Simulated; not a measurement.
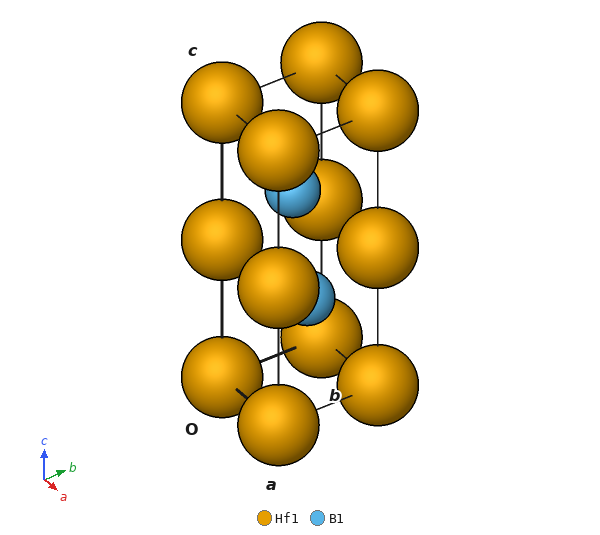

Crystal: HfB, coordinates from a relaxation with DFT PBE, scalar-relativistic, plane waves, PAW; the starting structure was generated, so it need not be a known form of this composition. One unit cell; atoms that symmetry makes equivalent share a colour (atoms on faces, edges and corners are repeated). Geometry calculated from the standardised cell; symmetry tolerance 0.002 Å.

a = 3.341 Å, b = 3.341 Å, c = 6.150 Å, α = 90.00°, β = 90.00°, γ = 120.00°; space group No. 194, P6_3/mmc.

One atom of each site: Hf1 (0, 0, 0); B1 (1/3, 2/3, 1/4).

Give the multiplicity, Wyckoff letter and site symmetry of each site.

```
site  Wyckoff  symmetry
 Hf1       2a      -3m.
  B1       2c      -6m2
```

How many free positional parameters does the structure have?

0: Hf1 0, B1 0.

Cost: the PBE cell relaxation behind this (4 atoms in its input) needed 81 s (wall time) on one thread of Arm Neoverse V1, with a peak memory of 0.43 GiB. The host was shared, so the time is rough. The program was a development build.
